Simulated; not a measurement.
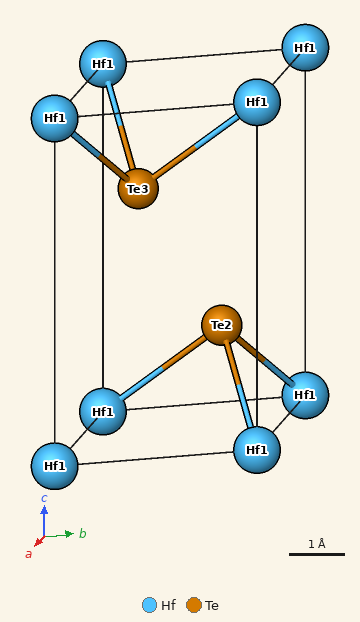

Fig. 1: The structure as given in the input (ball-and-stick view of the cell of the calculation, seen slightly off an axis; atoms are numbered from 1 in the order of the input). An atom can appear more than once, as a periodic image.

# Phonon calculation of HfTe$_{2}$ (part 1 of 2)

- system: HfTe$_{2}$ (3 atoms in the cell)
- method: DFT PBEsol, scalar-relativistic, plane waves, PAW, no spin polarisation

The structure was built on a prototype by a generator; it need not be a known phase. It belongs to a series of runs on one base structure; here: phonons by finite displacements. Figures and captions count atoms from 1; the log counts them from 0 in places.

**Input**
```yaml
crystal:
  lattice:
    - [3.8760575096, 0.0, 0.0]
    - [-1.9380287548, 3.3567642698, 0.0]
    - [0.0, 0.0, 6.6135822793]
  atoms:
    - { symbol: Hf, position: [0.0, 0.0, 0.0] }
    - { symbol: Te, position: [0.3333333333, 0.6666666667, 0.2696110746] }
    - { symbol: Te, position: [0.6666666667, 0.3333333333, 0.7303889254] }
basis:
  ecutwfc: 420
  ecutrho_ratio: 4
kpoints:
  mp_grid: { grid: [10, 10, 6] }
hamiltonian:
  xc: pbesol
scf:
  occupations: { method: gaussian, width: 0.15 }
output: {}
phonons:
  method: fd
  supercell: [2, 2, 1]
  qpath:
    path:
      - [[0.0, 0.0, 0.0], [0.5, 0.0, 0.0], [0.33333333, 0.33333333, 0.0], [0.0, 0.0, 0.0], [0.0, 0.0, 0.5], [0.5, 0.0, 0.5], [0.33333333, 0.33333333, 0.5], [0.0, 0.0, 0.5]]
      - [[0.5, 0.0, 0.5], [0.5, 0.0, 0.0]]
      - [[0.33333333, 0.33333333, 0.5], [0.33333333, 0.33333333, 0.0]]
    npoints: 6
  temperatures: { t_min: 0, t_max: 1000, t_step: 100 }
```

Launch command:
```bash
dft run input.yaml --threads 4 --pin off --max-ram 8192MiB --backend cpu --events-out ev --progress --plain --runs-dir out
```

**The program's output**
```
Engine: dft, aarch64-unknown-linux-gnu
Pseudopotentials: kind: paw
Pseudopotential: Hf, paw, valence charge 26, recommended cutoff 420 eV (normal), Hf.paw
Pseudopotential: Te, paw, valence charge 16, recommended cutoff 420 eV (normal), Te.paw
Functional definition: PBEsol
  exchange = pbesol_x
  correlation = pbesol_c
Crystal: 12 atoms, lattice volume = 344.198 Å³
Basis set: ecut = 420 eV, 6677 PW (Γ), exchange–correlation on 108×108×90 points (8 copies of the dense FFT grid, shifted against one another)
Bands: 135, of which v1, the nominal top of the filled ones, is band 116 counted from 1 (115 counted from 0)
Symmetry: 48 space group operations
k-points: 24 of 150
Non-local potential: Hf, projectors of the file, l = 0: 3, l = 1: 2, l = 2: 2, l = 3: 3
Non-local potential: Te, projectors of the file, l = 0: 2, l = 1: 2, l = 2: 2, l = 3: 2
PAW form: soft (Blöchl's): semilocal exchange-correlation on the pseudo side does not see the compensation charge
PAW frozen core: Hf, regenerated for the run's functional, and the local potential with it (the file was generated under x = pbe(κ = 0.804, μ = 0.2195149727645171), c = pbe(β = 0.06672455060314922))
PAW frozen core: Te, regenerated for the run's functional, and the local potential with it (the file was generated under x = pbe(κ = 0.804, μ = 0.2195149727645171), c = pbe(β = 0.06672455060314922))
PAW one-centre angular grid: Hf, 590 points (default); XC on 64 Gauss nodes
PAW one-centre angular grid: Te, 590 points (default); XC on 64 Gauss nodes
Initial density: handed on by an earlier stage of this run
Initial wavefunctions: those handed on with the density
Functional: x = pbesol(κ = 0.804, μ = 0.12345679012345678), c = pbesol(β = 0.046)
SCF iter   1: F=—  HF=-117613.980424 eV  |F-HF|=—  |Δ(HF+E_count)|=         —  Δρ=1.42e-7  dr2=3.64e-11  ethr=1.00e-12  ⟨swp⟩=3.0  Hψ=8343  notcnv=0
preconditioner: auto → LDOS  [metal: Δε(μ)=0.009 eV  Ē_g=10.971 eV  σ=0.150 eV  W_gap=0.03  n_scr=94 (ndim 8)  ℏωp=21.9 eV  f_vac=0.026  D(μ)=3.66/eV (n_scr^D=20)  β→1.0]
SCF iter   2: F=-117613.980424 eV  HF=-117613.980424 eV  |F-HF|=1.46e-11  |Δ(HF+E_count)|=  2.91e-11  Δρ=6.18e-8  dr2=2.71e-11  ethr=1.00e-12  ⟨swp⟩=4.1  Hψ=10351  notcnv=0
SCF 1 converged in 2 iterations: F = -117613.980424 eV  dr2 = 2.71e-11
  greatest PAW one-centre occupation: 0.998 electrons in one spin orbital (limit 2), on the Te atom at site 10 (counted from 0), in its partial waves of l = 2
phonons: the bands overlap, so this run is a metal and interpolates without the dipole-dipole term. If the crystal is really an insulator or semiconductor, its LO-TO splitting is missing
Symmetry: 2 space group operations
k-points: 48 of 150 (time reversal used)
iter 1 solved again at ethr=1.70e-8 eV; its pass at ethr=3.10e-3 eV (dr2=3.93e-5 eV) is discarded
SCF iter   1: F=—  HF=-117613.980470 eV  |F-HF|=—  |Δ(HF+E_count)|=         —  Δρ=1.13e-4  dr2=5.67e-5  ethr=1.70e-8  ⟨swp⟩=3.0  Hψ=24415  notcnv=0  defer=48
preconditioner: auto → LDOS  [metal: Δε(μ)=0.009 eV  Ē_g=10.972 eV  σ=0.150 eV  W_gap=0.03  n_scr=94 (ndim 8)  ℏωp=21.9 eV  f_vac=0.026  D(μ)=3.66/eV (n_scr^D=20)  β→1.0]
SCF iter   2: F=—  HF=-117613.980459 eV  |F-HF|=—  |Δ(HF+E_count)|=   1.07e-5  Δρ=1.07e-4  dr2=7.16e-5  ethr=1.70e-8  ⟨swp⟩=2.7  Hψ=11911  notcnv=0  defer=48
SCF iter   3: F=—  HF=-117613.980440 eV  |F-HF|=—  |Δ(HF+E_count)|=   1.89e-5  Δρ=1.41e-5  dr2=8.85e-7  ethr=1.70e-8  ⟨swp⟩=2.0  Hψ=11511  notcnv=0  defer=48
SCF iter   4: F=—  HF=-117613.980401 eV  |F-HF|=—  |Δ(HF+E_count)|=   3.92e-5  Δρ=4.20e-6  dr2=7.26e-8  ethr=3.81e-10  ⟨swp⟩=2.0  Hψ=11408  notcnv=0  defer=48
SCF iter   5: F=—  HF=-117613.980401 eV  |F-HF|=—  |Δ(HF+E_count)|=   2.39e-8  Δρ=5.79e-7  dr2=8.34e-10  ethr=3.13e-11  ⟨swp⟩=2.0  Hψ=11404  notcnv=0  defer=48
SCF iter   6: F=—  HF=-117613.980401 eV  |F-HF|=—  |Δ(HF+E_count)|=  1.16e-10  Δρ=1.95e-7  dr2=1.59e-10  ethr=1.00e-12  ⟨swp⟩=2.0  Hψ=11392  notcnv=0  defer=48
SCF iter   7: F=-117613.980401 eV  HF=-117613.980401 eV  |F-HF|=5.82e-11  |Δ(HF+E_count)|=  5.82e-11  Δρ=5.40e-8  dr2=5.70e-12  ethr=1.00e-12  ⟨swp⟩=5.4  Hψ=32258  notcnv=0
SCF 2 converged in 7 iterations: F = -117613.980401 eV  dr2 = 5.70e-12
  greatest PAW one-centre occupation: 0.998 electrons in one spin orbital (limit 2), on the Te atom at site 1 (counted from 0), in its partial waves of l = 2
iter 1 solved again at ethr=4.45e-9 eV; its pass at ethr=3.10e-3 eV (dr2=1.03e-5 eV) is discarded
SCF iter   1: F=—  HF=-117613.980417 eV  |F-HF|=—  |Δ(HF+E_count)|=         —  Δρ=5.10e-5  dr2=8.97e-6  ethr=4.45e-9  ⟨swp⟩=3.0  Hψ=28851  notcnv=0  defer=48
preconditioner: auto → LDOS  [metal: Δε(μ)=0.008 eV  Ē_g=10.972 eV  σ=0.150 eV  W_gap=0.03  n_scr=94 (ndim 8)  ℏωp=21.9 eV  f_vac=0.026  D(μ)=3.66/eV (n_scr^D=20)  β→1.0]
SCF iter   2: F=—  HF=-117613.980405 eV  |F-HF|=—  |Δ(HF+E_count)|=   1.16e-5  Δρ=3.93e-5  dr2=7.23e-6  ethr=3.87e-9  ⟨swp⟩=2.0  Hψ=11461  notcnv=0  defer=48
SCF iter   3: F=—  HF=-117613.980403 eV  |F-HF|=—  |Δ(HF+E_count)|=   2.47e-6  Δρ=6.45e-6  dr2=2.67e-7  ethr=3.12e-9  ⟨swp⟩=2.0  Hψ=11388  notcnv=0  defer=48
SCF iter   4: F=—  HF=-117613.980403 eV  |F-HF|=—  |Δ(HF+E_count)|=   5.64e-8  Δρ=1.82e-6  dr2=1.73e-8  ethr=1.15e-10  ⟨swp⟩=2.0  Hψ=11386  notcnv=0  defer=48
SCF iter   5: F=—  HF=-117613.980403 eV  |F-HF|=—  |Δ(HF+E_count)|=   3.06e-9  Δρ=5.13e-7  dr2=1.17e-9  ethr=7.47e-12  ⟨swp⟩=2.0  Hψ=11381  notcnv=0  defer=48
SCF iter   6: F=—  HF=-117613.980403 eV  |F-HF|=—  |Δ(HF+E_count)|=  1.46e-11  Δρ=1.58e-7  dr2=8.20e-11  ethr=1.00e-12  ⟨swp⟩=2.0  Hψ=8895  notcnv=0  defer=48
SCF iter   7: F=-117613.980403 eV  HF=-117613.980403 eV  |F-HF|=0.00e0  |Δ(HF+E_count)|=  2.91e-11  Δρ=5.05e-8  dr2=5.72e-12  ethr=1.00e-12  ⟨swp⟩=5.0  Hψ=32173  notcnv=0
SCF 3 converged in 7 iterations: F = -117613.980403 eV  dr2 = 5.72e-12
iter 1 solved again at ethr=1.00e-12 eV; its pass at ethr=3.10e-3 eV (dr2=5.45e-10 eV) is discarded
SCF iter   1: F=—  HF=-117613.980419 eV  |F-HF|=—  |Δ(HF+E_count)|=         —  Δρ=4.45e-7  dr2=4.45e-10  ethr=1.00e-12  ⟨swp⟩=3.0  Hψ=27883  notcnv=0  defer=2
SCF iter   2: F=—  HF=-117613.980407 eV  |F-HF|=—  |Δ(HF+E_count)|=   1.19e-5  Δρ=3.23e-7  dr2=3.76e-10  ethr=1.00e-12  ⟨swp⟩=2.0  Hψ=11615  notcnv=0  defer=2
SCF iter   3: F=—  HF=-117613.980407 eV  |F-HF|=—  |Δ(HF+E_count)|=  1.75e-10  Δρ=1.06e-7  dr2=1.63e-11  ethr=1.00e-12  ⟨swp⟩=2.4  Hψ=10509  notcnv=0  defer=2
SCF iter   4: F=-117613.980407 eV  HF=-117613.980407 eV  |F-HF|=1.46e-11  |Δ(HF+E_count)|=  1.46e-11  Δρ=4.51e-8  dr2=3.82e-12  ethr=1.00e-12  ⟨swp⟩=5.9  Hψ=28226  notcnv=0
SCF 4 converged in 4 iterations: F = -117613.980407 eV  dr2 = 3.82e-12
SCF converged after 2 iterations
Free energy (F): -117613.980424 eV
Harris-Foulkes:  -117613.980424 eV  (|F-HF|=1.46e-11)
Internal energy: -117613.939212 eV  (E = F + TS)
E sigma→0 (E₀):  -117613.959818 eV
Entropy (-TS):   -0.041212 eV (-3.434 meV/atom)
Fermi energy:    11.929999 eV
--- Per-component energies (eV) ---
  E_band       = -2408.451975
  E_kinetic    = 3138.838002
  E_local      = -38188.352832  (includes V_loc(G=0)·N_el)
  E_nonlocal   = -7415.978380
  E_hartree    = 19655.687305
  E_xc         = -2178.159362
  E_vxc        = -1898.207117  (∫ρ·V_xc dr)
  E_paw        = -63904.485648  (= ΣΔE_a)
  E_vpaw       = 2643.875317  (= ΣTr[D̂ρ^β])
  E_aug_tail   = -0.001643  (compensation charges beyond the density's cutoff)
  E_ewald      = -28729.489541
  E_core_change = 8.002888  (= ΣΔE_core)
  E_smearing   = -0.041212  (= −TS)
  E_closure    = -0.000000  (closes the sum)
  Σ components = -117613.980424   (vs F -117613.980424, Δ=0.00e0)
--- Forces (eV/Å), atoms counted from 1 ---
  atom   1  Hf     0.00000000     0.00000000     0.00000000
  atom   2  Te    -0.00000000     0.00000000    -0.00139909
  atom   3  Te     0.00000000    -0.00000000     0.00139909
  atom   4  Hf     0.00000000     0.00000000    -0.00000000
  atom   5  Te     0.00000000     0.00000000    -0.00139909
  atom   6  Te     0.00000000    -0.00000000     0.00139909
  atom   7  Hf     0.00000000    -0.00000000     0.00000000
  atom   8  Te     0.00000000     0.00000000    -0.00139909
  atom   9  Te     0.00000000    -0.00000000     0.00139909
  atom  10  Hf    -0.00000000    -0.00000000    -0.00000000
  atom  11  Te     0.00000000     0.00000000    -0.00139909
  atom  12  Te    -0.00000000    -0.00000000     0.00139909
  max |Σ_I F_I| component: 2.10e-18 eV/Å
--- Band table (eV; the first three rows and the last of 24) ---
  k-point 0: bands = ["-50.7079", "-50.7056", "-50.7056", "-50.7056", "-24.4860", "-24.4860", "-24.4860", "-24.4847", "-24.4847", "-24.4847", "-24.4824", "-24.4824", "-24.4819", "-24.4819", "-24.4814", "-24.4814", "-24.4814", "-24.4756", "-24.4756", "-24.4756", "-24.4665", "-24.4665", "-24.4665", "-24.4649", "-24.4649", "-24.4649", "-24.4643", "-24.4643", "-24.4639", "-24.4639", "-24.4632", "-24.4617", "-24.4608", "-24.4608", "-24.4608", "-24.4596", "-24.4596", "-24.4596", "-24.4593", "-24.4593", "-24.4593", "-24.4575", "-24.4575", "-24.4575", "-19.4268", "-19.4268", "-19.4268", "-19.3525", "-19.3525", "-19.3525", "-19.3466", "-19.3323", "-19.3323", "-19.3182", "-19.3182", "-19.3182", "-0.7146", "-0.7001", "-0.7001", "-0.7001", "-0.6979", "-0.6979", "-0.6979", "-0.6933", "-0.6933", "-0.6933", "-0.6872", "-0.6861", "-0.6756", "-0.6756", "-0.6756", "-0.6732", "-0.6732", "-0.6702", "-0.6702", "-0.6702", "-0.6675", "-0.6675", "-0.6661", "-0.6661", "-0.6661", "-0.6658", "-0.6658", "-0.6658", "-0.5522", "1.0869", "1.1618", "1.1618", "1.1618", "1.2529", "1.2529", "1.2529", "6.3431", "6.6609", "6.6609", "6.6609", "8.3739", "8.3739", "8.3739", "9.0946", "9.0946", "9.0946", "9.1951", "9.1951", "9.1951", "9.8747", "9.8747", "9.8747", "9.9139", "9.9139", "10.6327", "10.6327", "10.6327", "11.9445", "11.9445", "11.9445", "12.1974", "12.5612", "12.5612", "12.6187", "12.9534", "12.9534", "14.6262", "14.6262", "14.6262", "14.7296", "14.7296", "14.7296", "15.2498", "15.2498", "15.2498", "15.8190", "15.8190", "16.3823", "16.5526"]
```

The PBEsol phonon run behind this took 3.2 min on 4 threads of Arm Neoverse V2, with a peak memory of 2.4 GiB. The host was shared, and the program was a development build.
